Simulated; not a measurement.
## Al2Ni: geometry relaxation (part 1 of 2)

- system: Al2Ni (P-3m1, 3 atoms in the cell)
- method: DFT PBE, scalar-relativistic, plane waves, PAW, no spin polarisation

The structure was made by a generator, so it may or may not be a known phase.

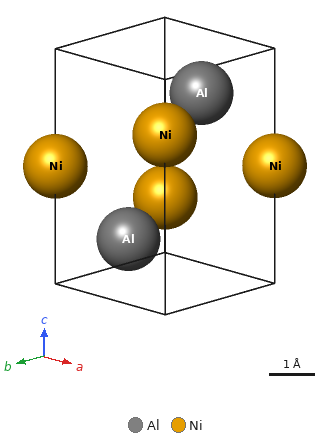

**Figure 1.** The input geometry (spheres-only view of the cell of the calculation, seen at an oblique angle). An atom can appear more than once, as a periodic image.

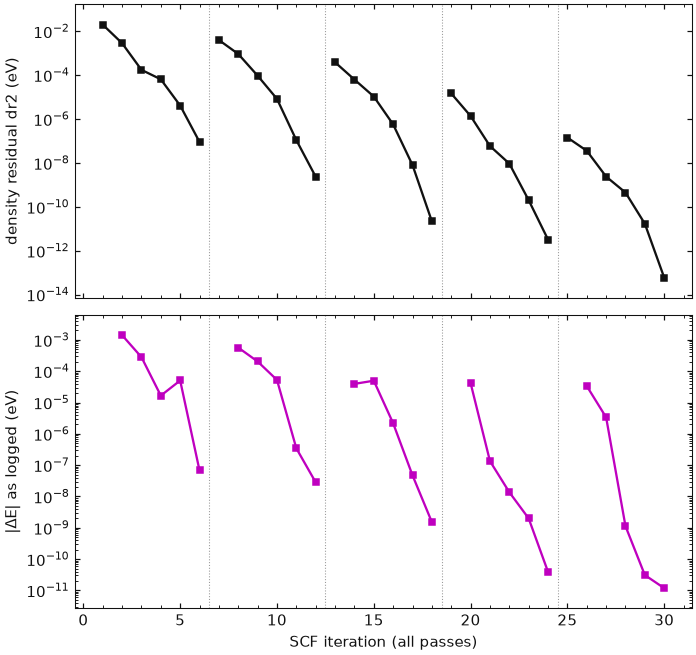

**Figure 2.** Convergence of the self-consistent field: density residual dr2 and size of the energy change against the SCF iteration. The dotted lines part the SCF passes of the relaxation: geometry steps, rejected trials and re-solves on a re-selected basis. The 5 passes take 6 iterations each, 30 in all.

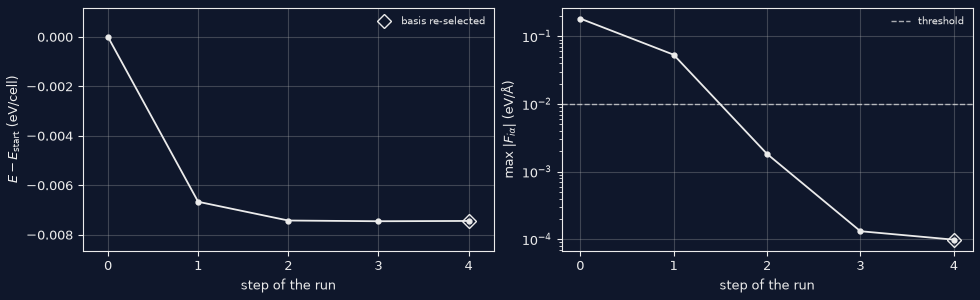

**Figure 3.** Progress of the relaxation, step by step (the first geometry is step 0 here and step 1 in the log).

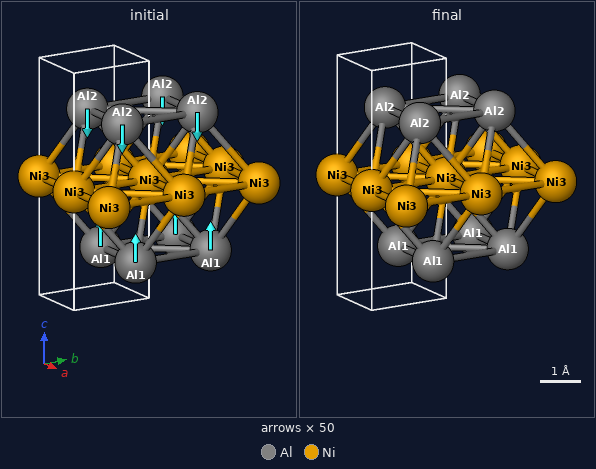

**Figure 4.** Before (left) and after (right) the relaxation, at one scale (ball-and-stick view of the cell of the calculation, repeated 2 × 2 × 1, seen slightly off an axis). The teal arrows give the displacements (without the part carried along by the change of the cell), magnified 50 times. Over 3 geometry steps the energy falls by 7.5 meV per cell of the calculation. Largest force component: 0.18 eV/Å at the start, under 0.0001 eV/Å at the end. Pressure: −0.12 GPa at the start and −0.01 GPa at the end. The largest moves relative to the cell, 0.015 Å, are those of Al1 and Al2. Ni stays in place. Cell: a = b 2.826 → 2.809 Å (−0.6 %), c 6.031 → 6.096 Å (+1.1 %). Volume −0.1 %. Among the contacts that change: Al1–Al2 2.811 → 2.851 Å, Al1–Al1 2.826 → 2.809 Å, Ni3–Ni3 2.826 → 2.809 Å. The space group stays P-3m1 (No. 164). A last SCF at the same geometry on a re-selected plane-wave basis shifts the energy by +0.0 meV per cell of the calculation. (Atoms are counted from 1 in the order of the input.)

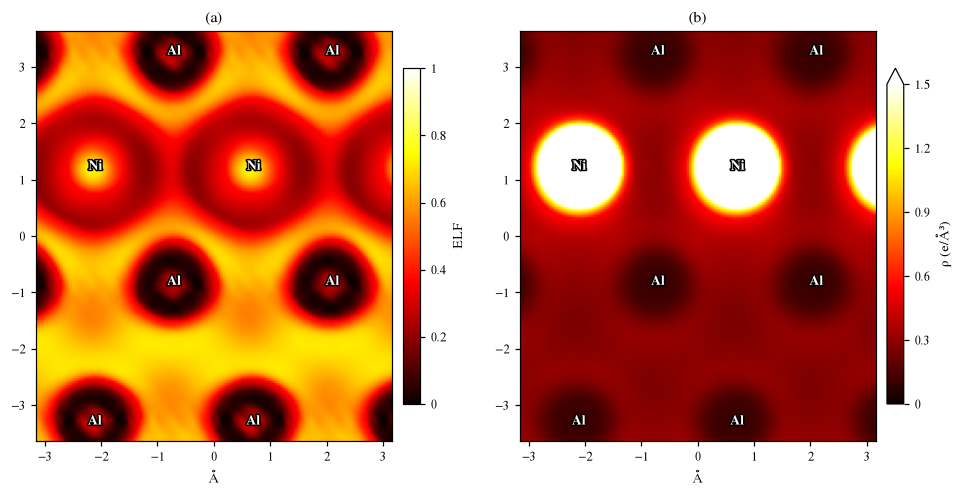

**Figure 5.** (a) ELF; (b) valence pseudo-density on the (101) plane of the conventional cell. The section cuts through Al and Ni sites. Al–Ni (2.48 Å): the density is about 0.31 e/Å³ at the midpoint; the ELF is about 0.45 at the midpoint, which marks metallic bonding. Al–Al (2.81 Å): ρ is about 0.21 e/Å³ halfway; the ELF is about 0.60 at the midpoint, which marks nearly free electrons, as in a simple metal. Ni–Ni (2.81 Å): the density is about 0.22 e/Å³ at the midpoint; the ELF is about 0.30 at the midpoint (no shared electron pair). Al–Al (2.85 Å): the density is about 0.21 e/Å³ at the midpoint; the ELF peaks at about 0.70 between the atoms. Away from the nuclei the density in this plane falls to 0.18 e/Å³ at its lowest. The strong features right at Ni lie inside the PAW spheres (semicore, d or f shells) and say nothing about bonding. The plotted fields are those of the smooth pseudo-waves, so they aren't physical inside the PAW spheres.

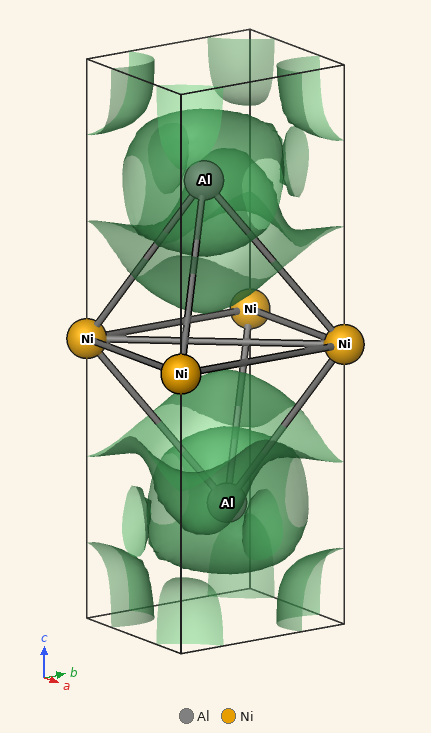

**Figure 6.** Isosurface of the ELF at 0.45 (green), seen slightly off an axis. Only the valence region is drawn (cores and ρ < 0.01 e/Å³ removed). Sticks mark near contacts. The outline is the cell set on symmetry axes.

These pictures come from the run below.

## Input
```yaml
crystal:
  lattice:
    - [2.8259734707, 0.0, 0.0]
    - [-1.4129867353, 2.447364816, 0.0]
    - [0.0, 0.0, 6.0310115926]
  atoms:
    - { symbol: Al, position: [0.3333333333, 0.6666666667, 0.1897942534] }
    - { symbol: Al, position: [0.6666666667, 0.3333333333, 0.8102057466] }
    - { symbol: Ni, position: [0.0, 0.0, 0.5] }
basis:
  ecutwfc: 420
kpoints:
  mp_grid: { grid: [18, 18, 8] }
hamiltonian:
  xc: pbe
scf:
  occupations: { method: gaussian, width: 0.1 }
output:
  forces: true
  stress: true
  eigenvalues: true
  write_density: true
  write_potential: true
  elf: true
  volumetric_format: npy
relax:
  adjacent_minimum: "off"
  f_tol: 0.01
  max_steps: 80
  cell: { stress_tol: 0.05 }
```

Command:
```bash
dft run input.yaml --threads 1 --pin off --max-ram 2560MiB --backend cpu --events-out ev --progress --plain --runs-dir out
```

## Log
```
Engine: dft, aarch64-unknown-linux-gnu
Pseudopotentials: kind: paw
Pseudopotential: Al, paw, valence charge 3, recommended cutoff 420 eV (normal), Al.paw
Pseudopotential: Ni, paw, valence charge 18, recommended cutoff 420 eV (normal), Ni.paw
Functional definition: PBE
  parameter kappa = 0.804
  parameter beta = 0.06672455060314922
  exchange = pbe_x(kappa = kappa, mu = beta*pi^2/3)
  correlation = pbe_c(beta = beta)
Crystal: 3 atoms, lattice volume = 41.712 Å³
Basis set: ecut = 420 eV, 813 PW (Γ), exchange–correlation on 40×40×90 points (8 copies of the dense FFT grid, shifted against one another)
Bands: 16, of which v1, the nominal top of the filled ones, is band 12 counted from 1 (11 counted from 0)
Symmetry: 12 space group operations
Space group: P-3m1 (ITA 164), of the structure as read, at distance tolerance 3.5e-5 Å
k-points: 266 of 2592
Non-local potential: Al, projectors of the file, l = 0: 2, l = 1: 2, l = 2: 1
Non-local potential: Ni, projectors of the file, l = 0: 3, l = 1: 2, l = 2: 3, l = 3: 1
PAW form: soft (Blöchl's): semilocal exchange-correlation on the pseudo side does not see the compensation charge
PAW one-centre angular grid: Al, 110 points (default); XC on 64 Gauss nodes
PAW one-centre angular grid: Ni, 590 points (default); XC on 64 Gauss nodes
Initial density: superposition of atomic densities (neutral atoms: chi_scale 0, normalization atom), corrected by the library's trained network
Initial wavefunctions: pseudopotential atomic-orbital guess
Functional: x = pbe(κ = 0.804, μ = 0.2195149727645171), c = pbe(β = 0.06672455060314922)
SCF iter   1: F=—  HF=-6915.640193 eV  |F-HF|=—  |Δ(HF+E_count)|=         —  Δρ=8.00e-3  dr2=2.00e-2  ethr=1.77e-3  ⟨swp⟩=5.3  Hψ=21871  notcnv=0
preconditioner: auto → none  [metal: Δε(μ)=0.002 eV  Ē_g=7.025 eV  σ=0.100 eV  W_gap=0.01  n_scr=4 (ndim 8)  ℏωp=23.0 eV  f_vac=0.000  D(μ)=1.40/eV (n_scr^D=4)  sad-step TF]
SCF iter   2: F=—  HF=-6915.638771 eV  |F-HF|=—  |Δ(HF+E_count)|=   1.42e-3  Δρ=2.74e-3  dr2=2.85e-3  ethr=8.31e-5  ⟨swp⟩=1.0  Hψ=6390  notcnv=0
SCF iter   3: F=—  HF=-6915.638489 eV  |F-HF|=—  |Δ(HF+E_count)|=   2.82e-4  Δρ=7.09e-4  dr2=1.74e-4  ethr=1.19e-5  ⟨swp⟩=1.0  Hψ=4257  notcnv=0
SCF iter   4: F=—  HF=-6915.638472 eV  |F-HF|=—  |Δ(HF+E_count)|=   1.66e-5  Δρ=4.42e-4  dr2=6.45e-5  ethr=7.27e-7  ⟨swp⟩=2.0  Hψ=6356  notcnv=0
SCF iter   5: F=—  HF=-6915.638422 eV  |F-HF|=—  |Δ(HF+E_count)|=   5.06e-5  Δρ=1.29e-4  dr2=4.10e-6  ethr=2.69e-7  ⟨swp⟩=2.2  Hψ=5714  notcnv=0
SCF iter   6: F=-6915.638422 eV  HF=-6915.638422 eV  |F-HF|=5.34e-8  |Δ(HF+E_count)|=   6.76e-8  Δρ=1.36e-5  dr2=9.02e-8  ethr=4.17e-10  ⟨swp⟩=6.7  Hψ=27715  notcnv=0
SCF 1 converged in 6 iterations: F = -6915.638422 eV  dr2 = 9.02e-8
  greatest PAW one-centre occupation: 1.001 electrons in one spin orbital (limit 2), on the Ni atom at site 2 (counted from 0), in its partial waves of l = 1
relax step   1: F+E_penalty+E_count = -6915.63842153 eV  Δ(F+E_penalty+E_count) = +0.000e0 eV  max|allowed force component| = 1.838e-1 eV/Å  Δτ_max = 0.0000 Å  P = -0.117 GPa  Ω = 41.712 Å³  (6 SCF iters, dr2 threshold 1.00e-7 eV, accepted)
Crystal: 3 atoms, lattice volume = 41.789 Å³
Basis set: ecut = 420 eV, 801 PW (Γ), exchange–correlation on 40×40×90 points (8 copies of the dense FFT grid, shifted against one another)
Initial density: handed on by an earlier stage of this run
Initial wavefunctions: those handed on with the density
iter 1 solved again at ethr=1.52e-5 eV; its pass at ethr=3.10e-3 eV (dr2=3.65e-3 eV) is discarded
SCF iter   1: F=—  HF=-6915.645912 eV  |F-HF|=—  |Δ(HF+E_count)|=         —  Δρ=1.85e-3  dr2=3.97e-3  ethr=1.52e-5  ⟨swp⟩=1.8  Hψ=25365  notcnv=0
preconditioner: auto → none  [metal: Δε(μ)=0.006 eV  Ē_g=7.074 eV  σ=0.100 eV  W_gap=0.03  n_scr=4 (ndim 8)  ℏωp=23.0 eV  f_vac=0.000  D(μ)=1.40/eV (n_scr^D=4)]
SCF iter   2: F=—  HF=-6915.645344 eV  |F-HF|=—  |Δ(HF+E_count)|=   5.68e-4  Δρ=1.71e-3  dr2=9.20e-4  ethr=1.52e-5  ⟨swp⟩=2.0  Hψ=5877  notcnv=0
SCF iter   3: F=—  HF=-6915.645139 eV  |F-HF|=—  |Δ(HF+E_count)|=   2.05e-4  Δρ=3.82e-4  dr2=9.44e-5  ethr=3.83e-6  ⟨swp⟩=2.0  Hψ=5960  notcnv=0
SCF iter   4: F=—  HF=-6915.645086 eV  |F-HF|=—  |Δ(HF+E_count)|=   5.27e-5  Δρ=1.35e-4  dr2=8.27e-6  ethr=3.93e-7  ⟨swp⟩=1.3  Hψ=4505  notcnv=0
iter 5 did not close the SCF: its close was put off for the readings that it lacked (scf_convergence_deferred on its scf_iter line)
SCF iter   5: F=-6915.645085 eV  HF=-6915.645085 eV  |F-HF|=3.20e-8  |Δ(HF+E_count)|=   3.45e-7  Δρ=2.11e-5  dr2=1.09e-7  ethr=3.45e-8  ⟨swp⟩=1.6  Hψ=4871  notcnv=0
SCF iter   6: F=-6915.645085 eV  HF=-6915.645085 eV  |F-HF|=7.90e-10  |Δ(HF+E_count)|=   2.83e-8  Δρ=3.59e-6  dr2=2.34e-9  ethr=4.56e-10  ⟨swp⟩=6.1  Hψ=26452  notcnv=0
SCF 2 converged in 6 iterations: F = -6915.645085 eV  dr2 = 2.34e-9
relax step   2: F+E_penalty+E_count = -6915.64508548 eV  Δ(F+E_penalty+E_count) = -6.664e-3 eV  max|allowed force component| = 5.371e-2 eV/Å  Δτ_max = 0.0207 Å  P = -0.318 GPa  Ω = 41.789 Å³  energy of the carried Pulay correction = -3.208e-5 eV  (6 SCF iters, dr2 threshold 3.00e-7 eV, accepted)
Crystal: 3 atoms, lattice volume = 41.697 Å³
iter 1 solved again at ethr=1.61e-6 eV; its pass at ethr=3.10e-3 eV (dr2=3.86e-4 eV) is discarded
```

Time and hardware: the PBE cell relaxation behind this (3 atoms in its input) took 57 s (wall time) on one thread of Arm Neoverse V1, with a peak memory of 0.46 GiB. The host was shared, so the time is rough. The program was a development build.
